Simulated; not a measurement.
**Run report: SrWO4, band-structure calculation (part 2 of 2)**

SrWO4 (P2/m, 6 atoms in the cell); DFT, r2SCAN+rVV10, plane waves, PAW, no spin polarisation; cutoff 500 eV, 6×10×6 k-mesh, Fermi–Dirac smearing of 0.03 eV. The structure was built on a prototype by a generator; it need not be a known phase. The geometry comes from this level: r2scan-rvv10.

Geometry of the input (Å; fractional positions):
```
4.4481  0.0000  -0.5323
0.0000  3.1007  0.0000
-0.5053  0.0000  6.2033
Sr 0.0000  0.5000  0.5000
W  0.0000  0.0000  0.0000
O  0.2380  0.0000  0.2816
O  0.2177  0.5000  0.9044
O  0.7823  0.5000  0.0956
O  0.7620  0.0000  0.7184
```

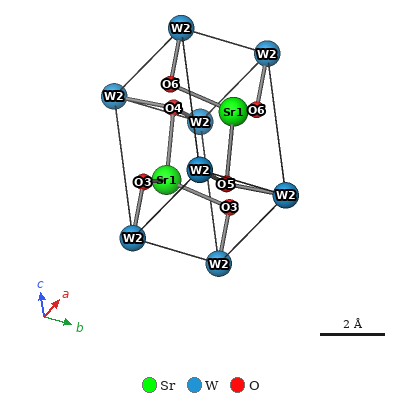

Figure 1. The input geometry (ball-and-stick view of the cell of the calculation, seen at an oblique angle; atoms are numbered from 1 in the order of the input). An atom can appear more than once, as a periodic image.

**File bands.tsv, continued**
```
3.257030	-77.731082	-41.375925	-41.176422	-41.116455	-34.897077	-20.526038	-19.448599	-18.846929	-17.891021	-16.298378	-15.720822	-15.442705	-6.973129	-6.628174	-5.301264	-4.704217	-4.310464	-3.397339	-3.136485	-3.047823	-2.546112	-1.822372	-1.597567	-1.337066	1.235457	2.953356	3.481857	4.264687	6.527917
4.270208	-77.716843	-41.516150	-41.296298	-41.148211	-34.663666	-19.816909	-18.978991	-18.964953	-18.789120	-16.182596	-16.114283	-15.827597	-6.728442	-6.717370	-5.445981	-4.488947	-4.158650	-4.096272	-3.963936	-2.402166	-2.070035	-1.868820	-1.699027	-1.635297	1.384037	2.235407	3.127924	4.794640	6.028630
4.785287	-77.716847	-41.516238	-41.296277	-41.148162	-34.662946	-19.954820	-19.497176	-18.749858	-17.852647	-16.677167	-16.115557	-15.946566	-6.571893	-6.238564	-4.775160	-4.752995	-4.366769	-3.809381	-3.645582	-3.217554	-2.873797	-2.189149	-1.838805	-1.687526	1.399586	2.509489	3.331063	4.971950	6.112574
5.798465	-77.731085	-41.375699	-41.176111	-41.116473	-34.900266	-20.269077	-19.208787	-18.969725	-18.669015	-16.192939	-15.718295	-15.055015	-6.995918	-6.879625	-5.248574	-5.073880	-4.004869	-3.341742	-3.035795	-2.908348	-2.070220	-1.987336	-1.697049	-1.430369	1.213777	2.695861	2.934179	4.633148	6.545225
```

**File rho_z.tsv**
```
# z_ang	rho[e/angstrom^3]
# format = dft-planar-average/11
# lattice	4.448087747	0.000000000	-0.532338920
# lattice	0.000000000	3.100731307	0.000000000
# lattice	-0.505345095	0.000000000	6.203251438
# sites	6
# site	38	-0.252672547	1.550365654	3.101625719
# site	74	0.000000000	0.000000000	0.000000000
# site	8	0.916270443	0.000000000	1.619976329
# site	8	0.511189657	1.550365654	5.494382085
# site	8	3.431552995	1.550365654	0.176530432
# site	8	3.026472210	0.000000000	4.050936188
0.000000	1.000203e0
0.115256	1.011603e0
0.230511	1.029695e0
0.345767	1.021638e0
0.461022	9.662407e-1
0.576278	8.690992e-1
0.691533	7.521035e-1
0.806789	6.332324e-1
0.922045	5.247415e-1
1.037300	4.402404e-1
1.152556	3.942501e-1
1.267811	3.941213e-1
1.383067	4.306164e-1
1.498323	4.814418e-1
1.613578	5.230978e-1
1.728834	5.395168e-1
1.844089	5.245231e-1
1.959345	4.795826e-1
2.074600	4.160326e-1
2.189856	3.561392e-1
2.305112	3.231343e-1
2.420367	3.268334e-1
2.535623	3.588306e-1
2.650878	4.014790e-1
2.766134	4.380924e-1
2.881389	4.594137e-1
2.996645	4.669849e-1
3.111901	4.682077e-1
3.227156	4.669849e-1
3.342412	4.594137e-1
3.457667	4.380924e-1
3.572923	4.014790e-1
3.688179	3.588306e-1
3.803434	3.268334e-1
3.918690	3.231343e-1
4.033945	3.561392e-1
4.149201	4.160326e-1
4.264456	4.795826e-1
4.379712	5.245231e-1
4.494968	5.395168e-1
4.610223	5.230978e-1
4.725479	4.814418e-1
4.840734	4.306164e-1
4.955990	3.941213e-1
5.071245	3.942501e-1
5.186501	4.402404e-1
5.301757	5.247415e-1
5.417012	6.332324e-1
5.532268	7.521035e-1
5.647523	8.690992e-1
5.762779	9.662407e-1
5.878035	1.021638e0
5.993290	1.029695e0
6.108546	1.011603e0
```

**File v_z.tsv**
```
# z_ang	v_es[eV]	v_tot[eV]
# format = dft-planar-average/11
# xc	r2scan
# density_cutoff_ev	2500
# datasets	Sr=:simpson_from_first_knot:soft:shift=0	W=:simpson_from_first_knot:soft:shift=0	O=:simpson_from_first_knot:soft:shift=0
# lattice	4.448087747	0.000000000	-0.532338920
# lattice	0.000000000	3.100731307	0.000000000
# lattice	-0.505345095	0.000000000	6.203251438
# sites	6
# site	38	-0.252672547	1.550365654	3.101625719
# site	74	0.000000000	0.000000000	0.000000000
# site	8	0.916270443	0.000000000	1.619976329
# site	8	0.511189657	1.550365654	5.494382085
# site	8	3.431552995	1.550365654	0.176530432
# site	8	3.026472210	0.000000000	4.050936188
0.000000	-3.184770e0	-1.759247e1
0.115256	-3.164393e0	-1.751424e1
0.230511	-3.067411e0	-1.721761e1
0.345767	-2.602680e0	-1.636324e1
0.461022	-1.605985e0	-1.476060e1
0.576278	-8.076568e-2	-1.256236e1
0.691533	1.899908e0	-9.986022e0
0.806789	4.123076e0	-7.260367e0
0.922045	6.319197e0	-4.691797e0
1.037300	8.116833e0	-2.600664e0
1.152556	9.182926e0	-1.298762e0
1.267811	9.608340e0	-6.934121e-1
1.383067	9.404404e0	-7.133264e-1
1.498323	8.819017e0	-1.071143e0
1.613578	8.216216e0	-1.415083e0
1.728834	7.726705e0	-1.831347e0
1.844089	7.426764e0	-2.220713e0
1.959345	7.295958e0	-2.238582e0
2.074600	7.260130e0	-2.100605e0
2.189856	7.161844e0	-2.213015e0
2.305112	6.792708e0	-2.651279e0
2.420367	5.811487e0	-3.734160e0
2.535623	3.878127e0	-5.823212e0
2.650878	1.282425e0	-8.596563e0
2.766134	-1.366318e0	-1.139891e1
2.881389	-3.660250e0	-1.381511e1
2.996645	-5.203173e0	-1.543314e1
3.111901	-5.750876e0	-1.599209e1
3.227156	-5.203173e0	-1.543314e1
3.342412	-3.660250e0	-1.381511e1
3.457667	-1.366318e0	-1.139891e1
3.572923	1.282425e0	-8.596563e0
3.688179	3.878127e0	-5.823212e0
3.803434	5.811487e0	-3.734160e0
3.918690	6.792708e0	-2.651279e0
4.033945	7.161844e0	-2.213015e0
4.149201	7.260130e0	-2.100605e0
4.264456	7.295958e0	-2.238582e0
4.379712	7.426764e0	-2.220713e0
4.494968	7.726705e0	-1.831347e0
4.610223	8.216216e0	-1.415083e0
4.725479	8.819017e0	-1.071143e0
4.840734	9.404404e0	-7.133264e-1
4.955990	9.608340e0	-6.934121e-1
5.071245	9.182926e0	-1.298762e0
5.186501	8.116833e0	-2.600664e0
5.301757	6.319197e0	-4.691797e0
5.417012	4.123076e0	-7.260367e0
5.532268	1.899908e0	-9.986022e0
5.647523	-8.076568e-2	-1.256236e1
5.762779	-1.605985e0	-1.476060e1
5.878035	-2.602680e0	-1.636324e1
5.993290	-3.067411e0	-1.721761e1
6.108546	-3.164393e0	-1.751424e1
```

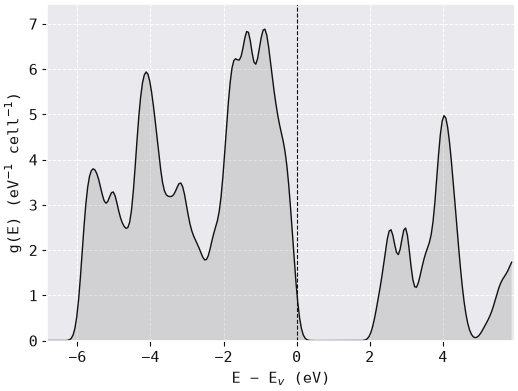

Figure 2. Density of states (the curve is built from the levels of the k mesh with Gaussians 0.3 eV wide, which also blur the band edges), with energies from the valence-band top. There is a gap of 2.16 eV on the k-point mesh. Small ripples come from the finite k-point mesh.

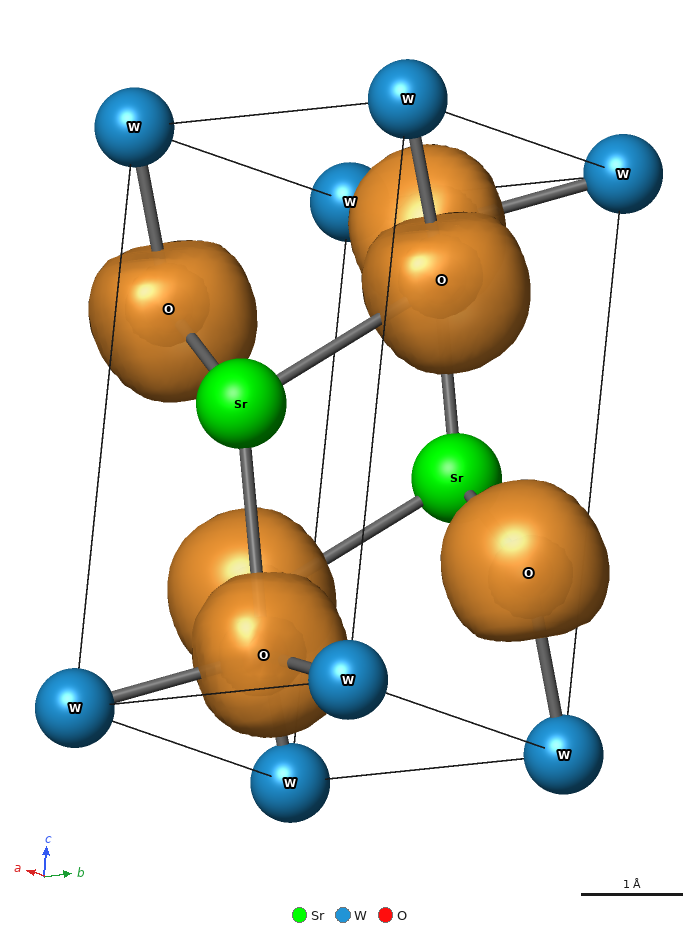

Figure 3. Isosurface of the electron localisation function at 0.75 (orange), seen at an oblique angle. Core shells and regions of very low density are left out. Sticks mark near contacts. The outline is the cell set on symmetry axes. Values along some short contacts: W–O (1.86 Å): the ELF peaks at about 0.80 in the valence shell of O, 0.6 Å from its nucleus, and drops to about 0.25 between the two atoms. The plotted fields are those of the smooth pseudo-waves, so they aren't physical inside the PAW spheres.

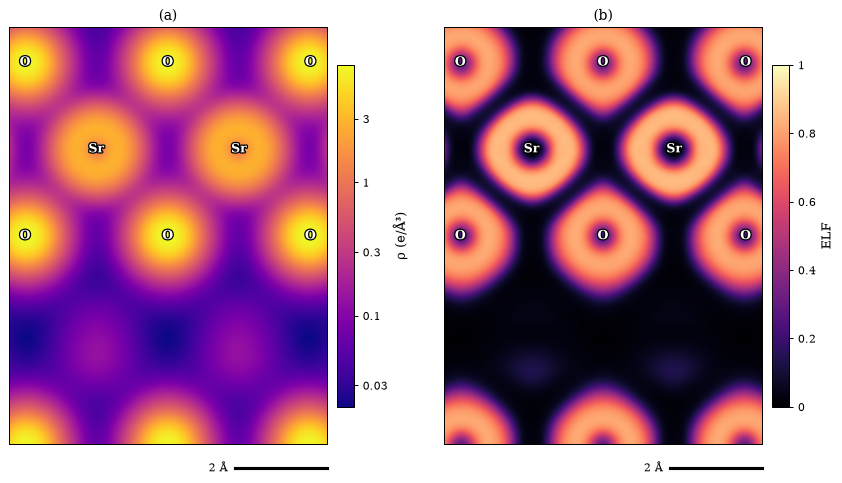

Figure 4. (a) valence charge density (pseudo); (b) electron localisation function on the (101) plane of the conventional cell. Sr–O (2.44 Å): ρ is about 0.3 e/Å³ halfway; the ELF is about 0.10 at the midpoint (two separate closed shells). Away from the nuclei the density in this plane falls to 0.02 e/Å³ at its lowest. The strong features right at Sr lie inside the PAW spheres (semicore, d or f shells) and say nothing about bonding.

Run time: the r2SCAN+rVV10 single point behind this (6 atoms in its input) took 37 s of wall time on 2 threads of Arm Neoverse V1, with a peak memory of 0.82 GiB. Command: `dft run input.yaml --threads 2 --pin off --max-ram 2211MiB --backend cpu --events-out ev --progress --plain --runs-dir out`. The host was shared, and the program was a development build.
